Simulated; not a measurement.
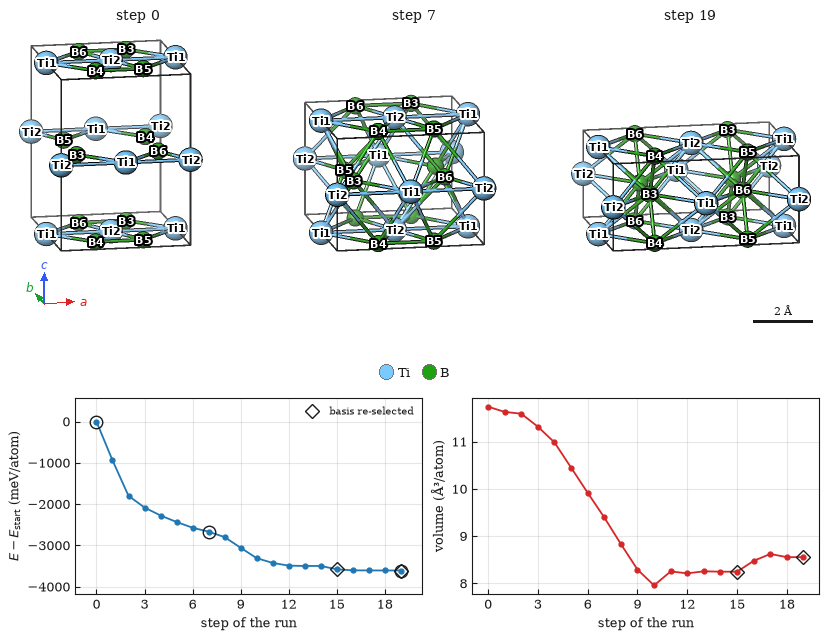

Frames of a relaxation of a crystal of TiB2 (a generated structure, set up in Immm) (coarse preliminary run), marked on the history of the run. Style: ball-and-stick. Shown: the conventional cell (2 times the calculation's cell), slightly off an axis. Lengths and directions refer to the drawn axes.

Method: DFT PBE, scalar-relativistic, plane waves, PAW.

The input:
```yaml
crystal:
  lattice:
    - [-2.24030711, 2.6340955, 2.98447998]
    - [2.24030711, -2.6340955, 2.98447998]
    - [2.24030711, 2.6340955, -2.98447998]
  atoms:
    - { symbol: Ti, position: [0.5, 0.0, 0.5] }
    - { symbol: Ti, position: [0.5, 0.5, 0.0] }
    - { symbol: B, position: [0.78425656, 0.68444801, 0.46870457] }
    - { symbol: B, position: [0.21574344, 0.31555199, 0.53129543] }
    - { symbol: B, position: [0.21574344, 0.68444801, 0.90019146] }
    - { symbol: B, position: [0.78425656, 0.31555199, 0.09980854] }
basis:
  ecutwfc: 420
kpoints:
  mp_grid: { grid: [6, 6, 6] }
hamiltonian:
  xc: pbe
scf:
  occupations: { method: gaussian, width: 0.1 }
  lower_state_search: "off"
output:
  forces: true
  stress: true
  eigenvalues: true
relax:
  adjacent_minimum: "off"
  f_tol: 0.04
  max_steps: 70
  cell: { stress_tol: 0.4 }
```

Launched with:
```bash
dft run input.yaml --threads 1 --pin off --max-ram 2560MiB --backend cpu --events-out ev --progress --plain --runs-dir out
```

> Describe the path.

After 17 accepted moves (19 points after the start) the energy has fallen by 3607 meV per atom. The largest force component goes from 9.4 to 0.0044 eV/Å. The pressure goes from 54.46 to 0.01 GPa. At 2 points the geometry stayed and the basis and grid were re-selected for the new cell (energy shift of 80.4 meV per atom at most each time). The largest moves relative to the cell, 0.49 Å, are those of B3, B4, B5 and B6. B5 goes along [3 −2 0]. Ti stays in place. Cell: a 4.481 → 6.438 Å (+43.7 %), b 5.268 → 5.251 Å (−0.3 %), c 5.969 → 3.037 Å (−49.1 %). Volume −27.1 %. Near-neighbour distances that change, for instance: Ti1–Ti1 5.969 → 3.037 Å, B3–B6 1.653 → 3.219 Å, B3–B4 3.063 → 1.753 Å, Ti2–B3 3.493 → 2.380 Å. New near contacts form: B3–B4 (3.06 → 1.75 Å), B5–B6 (3.06 → 1.75 Å), Ti1–B3 (3.30 → 2.38 Å), Ti1–B4 (3.30 → 2.38 Å). Near contacts open: B3–B6 (1.65 → 3.22 Å), B4–B5 (1.65 → 3.22 Å), Ti1–Ti2 (2.24 → 3.22 Å). Among the angles between lasting bonds that change: B3–Ti2–B6 57.8° → 85.2°, B3–Ti2–B5 122.2° → 94.8°, Ti1–B5–Ti2 72.2° → 85.2°. The space group (tolerance 0.01 Å) goes from Immm (No. 71) to P6/mmm (No. 191). Cost: 110 s on 1 thread of Intel(R) Xeon(R) Processor @ 2.70GHz, on a shared host, peak memory 0.41 GiB. Energy changes below include the shifts from bases selected anew. From step 0 to 7: B atoms move most (0.39 Å), volume −20.0 %, energy −2667 meV per atom. From step 7 to 19: B atoms move most (0.40 Å), volume −8.9 %, energy −940 meV per atom.
